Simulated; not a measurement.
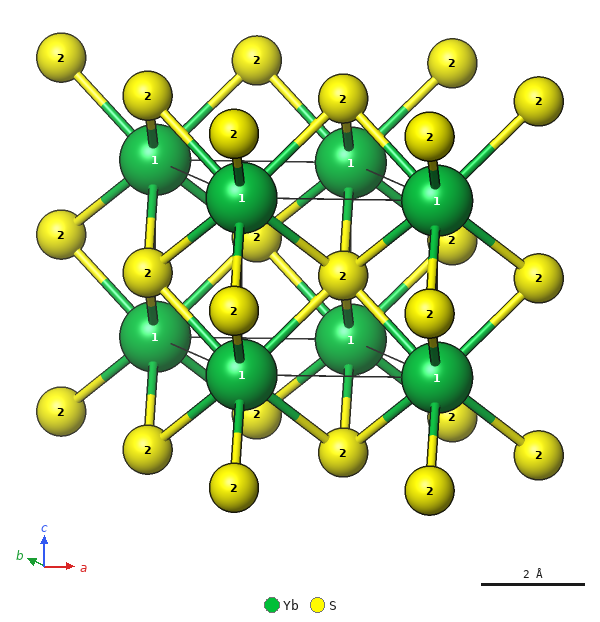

Reference structure: a crystal of YbS (built on the WC type). The picture is a ball-and-stick view of the cell of the calculation, seen slightly off an axis.

The calculation used DFT r2SCAN, scalar-relativistic, plane waves, PAW. Settings: plane-wave cutoff 500 eV; k-point mesh 10 × 10 × 10; occupations gaussian; smearing width 0.05 eV; no spin polarisation.

Change: The cell is strained by −2.0 % along a and none across it (volume −2.0 %), the atoms keeping their fractional coordinates. No relaxation follows.

Input file:
```yaml
crystal:
  lattice:
    - [3.7538119741, 0.0, 0.0]
    - [-1.8769059871, 3.3172413577, 0.0]
    - [0.0, 0.0, 3.5422621989]
  atoms:
    - { symbol: Yb, position: [0.0, 0.0, 0.0] }
    - { symbol: S, position: [0.6666666667, 0.3333333333, 0.5] }
basis:
  ecutwfc: 500
  ecutrho_ratio: 4
kpoints:
  mp_grid: { grid: [10, 10, 10] }
hamiltonian:
  xc: r2scan
scf:
  occupations: { method: gaussian, width: 0.05 }
output:
  forces: true
  stress: true
  eigenvalues: true
```

Launched with:
```bash
dft run input.yaml --threads 2 --pin off --max-ram 2662MiB --backend cpu --events-out ev --progress --plain --runs-dir out
```

Q: What does the calculation give for the changed structure?

A: It costs 3.2 meV per atom. The pressure goes from 0.0 to 1.2 GPa. The principal stresses (compression positive) are 2.4 GPa along a, 0.6 GPa along [1 2 0], 0.5 GPa along c. The largest forces, 0.053 eV/Å, act on Yb1 and S2; on Yb1 it points along [−1 −2 0]. Near-neighbour distances before and after: S–Yb 2.833 → 2.808 to 2.833 Å. The space group (tolerance 0.01 Å) goes from P-6m2 (No. 187) to Amm2 (No. 38).

The changed structure in the same view:

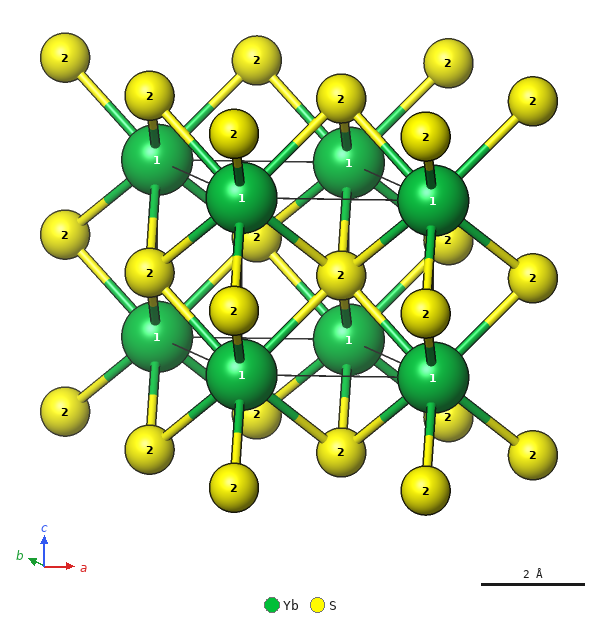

Limits of the set-up: 4f states are treated without a Hubbard U.

Wall-clock times with 2 atoms in the input: r2SCAN single point, 26 s; r2SCAN fixed-volume relaxation, 41 s. They ran on 2 threads of Arm Neoverse V1. Each time covers all that its run computed. The hosts were shared, so the times are rough. The program was a development build.
